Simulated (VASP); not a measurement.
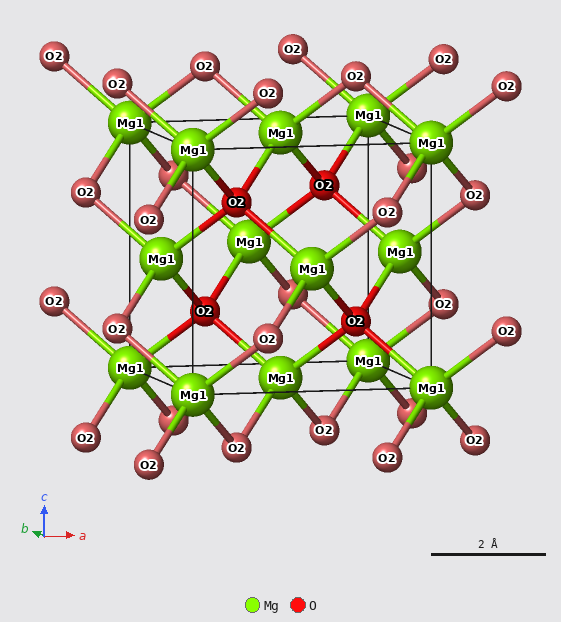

**Figure 1.** The starting structure (ball-and-stick view of the cell 4 times as large as that of the calculation, set on its symmetry axes, seen slightly off an axis; neighbours outside the cell are drawn fainter; atoms are numbered from 1 in the order of the input). Near neighbours in the crystal (not all of them lie inside the picture): Mg has 4 O at 1.88 Å; O has 4 Mg at 1.88 Å.

Geometry relaxation of MgO

MgO (2 atoms in the cell), computed with DFT, PBE, plane waves, PAW (VASP 6.6.1).

The structure was built on a prototype by a generator.

### OSZICAR
```
N       E                     dE             d eps       ncg     rms          rms(c)
DAV:   1     0.192899090454E+02    0.19290E+02   -0.50411E+03  1138   0.725E+02
DAV:   2    -0.128899485525E+02   -0.32180E+02   -0.31605E+02  1202   0.152E+02
DAV:   3    -0.136733218560E+02   -0.78337E+00   -0.78275E+00  1284   0.209E+01
DAV:   4    -0.136758350540E+02   -0.25132E-02   -0.25132E-02  1121   0.131E+00
DAV:   5    -0.136758449568E+02   -0.99028E-05   -0.99027E-05  1246   0.805E-02    0.864E+00
DAV:   6    -0.113951095334E+02    0.22807E+01   -0.12699E+01  1124   0.196E+01    0.248E+00
DAV:   7    -0.113760569560E+02    0.19053E-01   -0.65706E-02  1142   0.237E+00    0.152E+00
DAV:   8    -0.113717327082E+02    0.43242E-02   -0.35219E-02  1097   0.216E+00    0.296E-01
DAV:   9    -0.113712175475E+02    0.51516E-03   -0.54325E-04  1233   0.161E-01    0.206E-01
DAV:  10    -0.113711204808E+02    0.97067E-04   -0.17411E-03  1106   0.295E-01    0.141E-02
DAV:  11    -0.113711268487E+02   -0.63679E-05   -0.92366E-06  1211   0.263E-02    0.682E-03
DAV:  12    -0.113711270300E+02   -0.18131E-06   -0.13140E-06  1151   0.955E-03    0.183E-03
DAV:  13    -0.113711270140E+02    0.16013E-07   -0.12678E-07   777   0.233E-03
   1 F= -.11371127E+02 E0= -.11371127E+02  d E =-.113711E+02
       N       E                     dE             d eps       ncg     rms          rms(c)
DAV:   1    -0.157320282087E+02   -0.43609E+01   -0.74827E+01  1154   0.616E+01    0.153E+01
DAV:   2    -0.117318026895E+02    0.40002E+01   -0.30077E+01  1145   0.301E+01    0.146E+00
DAV:   3    -0.116532075821E+02    0.78595E-01   -0.44909E-01  1070   0.425E+00    0.626E-01
DAV:   4    -0.116375773920E+02    0.15630E-01   -0.17264E-02  1151   0.114E+00    0.271E-01
DAV:   5    -0.116364622749E+02    0.11151E-02   -0.36743E-03  1112   0.335E-01    0.594E-02
DAV:   6    -0.116364186993E+02    0.43576E-04   -0.57567E-04  1142   0.107E-01    0.326E-02
DAV:   7    -0.116363921339E+02    0.26565E-04   -0.18454E-04  1175   0.663E-02    0.393E-03
DAV:   8    -0.116363923701E+02   -0.23622E-06   -0.31863E-06  1100   0.116E-02    0.185E-03
DAV:   9    -0.116363926230E+02   -0.25286E-06   -0.86668E-08  1110   0.241E-03    0.378E-04
DAV:  10    -0.116363926063E+02    0.16669E-07   -0.99285E-10   553   0.231E-04
   2 F= -.11636393E+02 E0= -.11636393E+02  d E =-.265266E+00
       N       E                     dE             d eps       ncg     rms          rms(c)
DAV:   1    -0.121702074901E+02   -0.53381E+00   -0.88238E+00  1145   0.230E+01    0.518E+00
DAV:   2    -0.117103631527E+02    0.45984E+00   -0.35512E+00  1133   0.100E+01    0.652E-01
DAV:   3    -0.117001892110E+02    0.10174E-01   -0.86193E-02  1070   0.226E+00    0.330E-01
DAV:   4    -0.116980566373E+02    0.21326E-02   -0.42379E-03  1127   0.499E-01    0.120E-01
DAV:   5    -0.116979184105E+02    0.13823E-03   -0.79320E-04  1133   0.165E-01    0.192E-02
DAV:   6    -0.116979200394E+02   -0.16289E-05   -0.68282E-06  1157   0.197E-02    0.203E-03
DAV:   7    -0.116979205249E+02   -0.48548E-06   -0.12640E-07  1175   0.254E-03    0.671E-04
DAV:   8    -0.116979204212E+02    0.10372E-06   -0.18093E-08   702   0.962E-04    0.103E-04
DAV:   9    -0.116979204355E+02   -0.14279E-07   -0.61701E-10   544   0.199E-04
   3 F= -.11697920E+02 E0= -.11697920E+02  d E =-.326793E+00
       N       E                     dE             d eps       ncg     rms          rms(c)
DAV:   1    -0.116986318791E+02   -0.71146E-03   -0.13715E-02  1151   0.892E-01    0.206E-01
DAV:   2    -0.116979110758E+02    0.72080E-03   -0.56011E-03  1136   0.404E-01    0.243E-02
DAV:   3    -0.116978952249E+02    0.15851E-04   -0.11807E-04  1070   0.813E-02    0.117E-02
DAV:   4    -0.116978920949E+02    0.31300E-05   -0.57497E-06  1136   0.192E-02    0.462E-03
DAV:   5    -0.116978917925E+02    0.30238E-06   -0.10708E-06  1073   0.597E-03    0.719E-04
DAV:   6    -0.116978916760E+02    0.11651E-06   -0.14474E-08   550   0.792E-04    0.728E-05
DAV:   7    -0.116978916660E+02    0.10001E-07   -0.86084E-10   517   0.185E-04
   4 F= -.11697892E+02 E0= -.11697892E+02  d E =-.326765E+00
       N       E                     dE             d eps       ncg     rms          rms(c)
DAV:   1    -0.116983482020E+02   -0.45653E-03   -0.77292E-03  1151   0.670E-01    0.154E-01
DAV:   2    -0.116979443219E+02    0.40388E-03   -0.31465E-03  1136   0.302E-01    0.183E-02
DAV:   3    -0.116979350327E+02    0.92892E-05   -0.66473E-05  1070   0.613E-02    0.886E-03
DAV:   4    -0.116979332709E+02    0.17618E-05   -0.32572E-06  1136   0.144E-02    0.347E-03
DAV:   5    -0.116979332233E+02    0.47631E-07   -0.60613E-07  1028   0.450E-03
   5 F= -.11697933E+02 E0= -.11697933E+02  d E =-.415573E-04
```

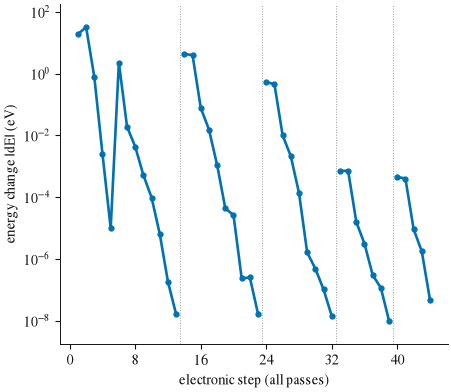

**Figure 2.** Convergence of the self-consistent field: energy change |dE| against the electronic step. Each stretch between dotted lines is the SCF of one geometry step of a relaxation. The 5 ionic steps take 5 to 13 electronic steps each. The density is held fixed in the first few steps, and dE rises again when its update begins.

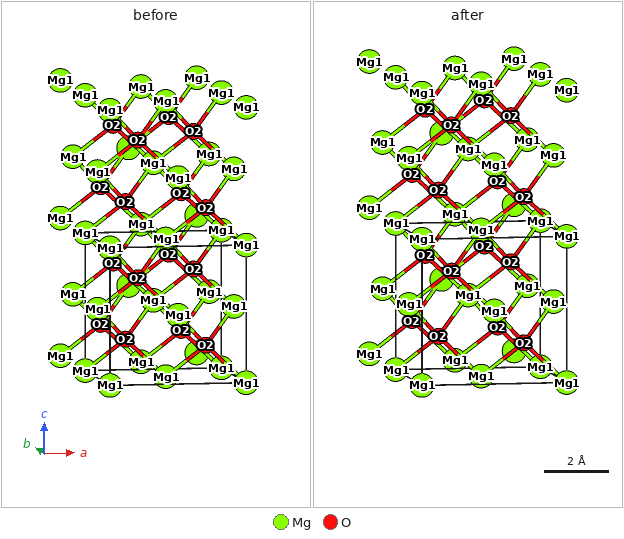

**Figure 3.** Before (left) and after (right) the relaxation, at one scale (ball-and-stick view of the cell 4 times as large as that of the calculation, set on its symmetry axes, repeated 1 × 2 × 2, seen slightly off an axis). The atoms keep their places relative to the cell (all moves are under 0.005 Å). Cell: a = b = c 4.338 → 4.606 Å (+6.2 %). Volume +19.8 %. Distances before and after: Mg1–O2 1.878 → 1.995 Å. The space group stays F-43m (No. 216). (Atoms are counted from 1 in the order of the input.)

### Parts of OUTCAR
```
k-points           NKPTS =     47   k-points in BZ     NKDIM =     47   number of bands    NBANDS=     11

   NELECT =       8.0000    total number of electrons

   dimension x,y,z NGX =    28 NGY =   28 NGZ =   28
   dimension x,y,z NGXF=    56 NGYF=   56 NGZF=   56

  energy-cutoff  :      600.00
  volume of cell :       24.44
      direct lattice vectors                 reciprocal lattice vectors
    -0.000000000  2.303236488  2.303236488    -0.217085828  0.217085828  0.217085828
     2.303236488  0.000000000  2.303236488     0.217085828 -0.217085828  0.217085828
     2.303236488  2.303236488 -0.000000000     0.217085828  0.217085828 -0.217085828

 k-points in reciprocal lattice and weights: KPOINTS created by Atomic Simulation Env
   0.00000000  0.00000000  0.00000000       0.001
   0.10000000  0.00000000  0.00000000       0.008
   0.20000000  0.00000000  0.00000000       0.008
   0.30000000  0.00000000  0.00000000       0.008
   0.40000000  0.00000000  0.00000000       0.008
   0.50000000  0.00000000  0.00000000       0.004
   0.10000000  0.10000000  0.00000000       0.006
   0.20000000  0.10000000  0.00000000       0.024
   0.30000000  0.10000000  0.00000000       0.024
   0.40000000  0.10000000  0.00000000       0.024
   0.50000000  0.10000000  0.00000000       0.024
  -0.40000000  0.10000000  0.00000000       0.024
  -0.30000000  0.10000000  0.00000000       0.024
  -0.20000000  0.10000000  0.00000000       0.024
  -0.10000000  0.10000000  0.00000000       0.012
   0.20000000  0.20000000  0.00000000       0.006
   0.30000000  0.20000000  0.00000000       0.024
   0.40000000  0.20000000  0.00000000       0.024
   0.50000000  0.20000000  0.00000000       0.024
  -0.40000000  0.20000000  0.00000000       0.024
  -0.30000000  0.20000000  0.00000000       0.024
  -0.20000000  0.20000000  0.00000000       0.012
   0.30000000  0.30000000  0.00000000       0.006
   0.40000000  0.30000000  0.00000000       0.024
   0.50000000  0.30000000  0.00000000       0.024
  -0.40000000  0.30000000  0.00000000       0.024
  -0.30000000  0.30000000  0.00000000       0.012
   0.40000000  0.40000000  0.00000000       0.006
   0.50000000  0.40000000  0.00000000       0.024
  -0.40000000  0.40000000  0.00000000       0.012
   0.50000000  0.50000000  0.00000000       0.003
   0.30000000  0.20000000  0.10000000       0.024
   0.40000000  0.20000000  0.10000000       0.048
   0.50000000  0.20000000  0.10000000       0.048
  -0.40000000  0.20000000  0.10000000       0.024
   0.40000000  0.30000000  0.10000000       0.024
   0.50000000  0.30000000  0.10000000       0.048
  -0.40000000  0.30000000  0.10000000       0.048
  -0.30000000  0.30000000  0.10000000       0.048
  -0.20000000  0.30000000  0.10000000       0.024
   0.50000000  0.40000000  0.10000000       0.024
  -0.40000000  0.40000000  0.10000000       0.048
  -0.30000000  0.40000000  0.10000000       0.024
  -0.40000000  0.50000000  0.10000000       0.012
  -0.40000000  0.40000000  0.20000000       0.024
  -0.30000000  0.40000000  0.20000000       0.024
  -0.30000000  0.50000000  0.20000000       0.012

 E-fermi :   1.0928

 k-point     1 :       0.0000    0.0000    0.0000
  band No.  band energies     occupation
      1     -15.1760      2.00000
      2       0.6461      2.00000
      3       0.6461      2.00000
      4       0.6461      2.00000
      5       4.1320      0.00000
      6      17.1570      0.00000
      7      17.1570      0.00000
      8      17.1570      0.00000
      9      20.7041      0.00000
     10      20.7041      0.00000
     11      20.7428      0.00000

 k-point     2 :       0.1000    0.0000    0.0000
  band No.  band energies     occupation
      1     -15.1197      2.00000
      2       0.1780      2.00000
      3       0.6280      2.00000
      4       0.6280      2.00000
      5       4.6857      0.00000
      6      16.2723      0.00000
      7      17.1475      0.00000
      8      17.1475      0.00000
      9      19.3120      0.00000
     10      19.3120      0.00000
     11      20.2146      0.00000

 k-point     3 :       0.2000    0.0000    0.0000
  band No.  band energies     occupation
      1     -14.9690      2.00000
      2      -0.7168      2.00000
      3       0.5813      2.00000
      4       0.5813      2.00000
      5       5.8335      0.00000
      6      14.5162      0.00000
      7      16.6381      0.00000
      8      16.6381      0.00000
      9      19.1724      0.00000
     10      19.1724      0.00000
     11      19.7065      0.00000

 k-point     4 :       0.3000    0.0000    0.0000
  band No.  band energies     occupation
      1     -14.7748      2.00000
      2      -1.5490      2.00000
      3       0.5250      2.00000
      4       0.5250      2.00000
      5       7.0943      0.00000
      6      12.7328      0.00000
      7      15.8243      0.00000
      8      15.8243      0.00000
      9      19.5809      0.00000
     10      20.1034      0.00000
     11      20.1034      0.00000

 k-point     5 :       0.4000    0.0000    0.0000
  band No.  band energies     occupation
      1     -14.6104      2.00000
      2      -2.1179      2.00000
      3       0.4804      2.00000
      4       0.4804      2.00000
      5       8.3218      0.00000
      6      11.1608      0.00000
      7      15.2554      0.00000
      8      15.2554      0.00000
      9      19.7790      0.00000
     10      21.3331      0.00000
     11      21.3331      0.00000

 [... the levels of 41 k-points are left out ...]

 k-point    47 :      -0.3000    0.5000    0.2000
  band No.  band energies     occupation
      1     -14.3544      2.00000
      2      -1.2762      2.00000
      3      -0.7359      2.00000
      4      -0.3525      2.00000
      5       8.0868      0.00000
      6      12.0624      0.00000
      7      14.1743      0.00000
      8      14.5168      0.00000
      9      19.5100      0.00000
     10      22.1141      0.00000
     11      24.4674      0.00000

  Total        0.0076772      0.0076772      0.0076772      0.0000000     -0.0000000      0.0000000
  in kB        0.5033492      0.5033492      0.5033492      0.0000000     -0.0000000      0.0000000
  external PRESSURE =       0.5033492 kB  Pullay stress =       0.0000000 kB

 POSITION                                       TOTAL-FORCE (eV/Angst)
 -----------------------------------------------------------------------------------
      0.00000      0.00000      0.00000         0.000000      0.000000      0.000000
      1.15162      1.15162      1.15162        -0.000000     -0.000000     -0.000000
 -----------------------------------------------------------------------------------
    total drift:                               -0.000000     -0.000000     -0.000000

  FREE ENERGIE OF THE ION-ELECTRON SYSTEM (eV)
  ---------------------------------------------------
  free  energy   TOTEN  =       -11.6979332233 eV

  energy  without entropy=      -11.6979332233  energy(sigma->0) =      -11.69793322
```

### CONTCAR
```
Mg O
   1.00000000000000
    -0.0000000000000000    2.3032364882065863    2.3032364882065863
     2.3032364882065863    0.0000000000000000    2.3032364882065863
     2.3032364882065863    2.3032364882065863   -0.0000000000000000
  Mg              O
     1     1
Direct
     0.0000000000000000    0.0000000000000000    0.0000000000000000
     0.2500000000000000    0.2500000000000000    0.2500000000000000

  0.00000000E+00  0.00000000E+00  0.00000000E+00
  0.00000000E+00  0.00000000E+00  0.00000000E+00
```

This output came from the following input.

### INCAR
```
ENCUT = 600.000000
SIGMA = 0.020000
EDIFF = 1.00e-07
EDIFFG = -5.00e-03
GGA = PE
PREC = Accurate
IBRION = 2
ISIF = 3
ISMEAR = -1
NBANDS = 11
NELM = 120
NSW = 40
LASPH = .TRUE.
LCHARG = .FALSE.
LWAVE = .FALSE.
LREAL = .FALSE.
```

### KPOINTS
```
KPOINTS created by Atomic Simulation Environment
0
Gamma
10 10 10
0 0 0
```

### POSCAR
```
Mg O
 1.0000000000000000
     0.0000000000000000    2.1688740212000002    2.1688740212000002
     2.1688740212000002    0.0000000000000000    2.1688740212000002
     2.1688740212000002    2.1688740212000002    0.0000000000000000
 Mg  O
   1   1
Cartesian
  0.0000000000000000  0.0000000000000000  0.0000000000000000
  1.0844370106000001  1.0844370106000001  1.0844370106000001
```

### Summary

```tsv
quantity	value
outcome	converged
space group (tolerance 0.01 Å)	F-43m (216)
electrons treated	8
free energy	−11.6979 eV
Fermi energy	1.093 eV
pressure	0.05 GPa
final volume	24.44 Å³
largest force (length of the vector) at the end	under 0.001 eV/Å
final cell	a = 3.257 Å, b = 3.257 Å, c = 3.257 Å, α = 60.00°, β = 60.00°, γ = 60.00°
```

### Remarks

The volume changed by more than 5 % on the plane waves of the start, so the result carries a basis error; a second relaxation from the end is advised.
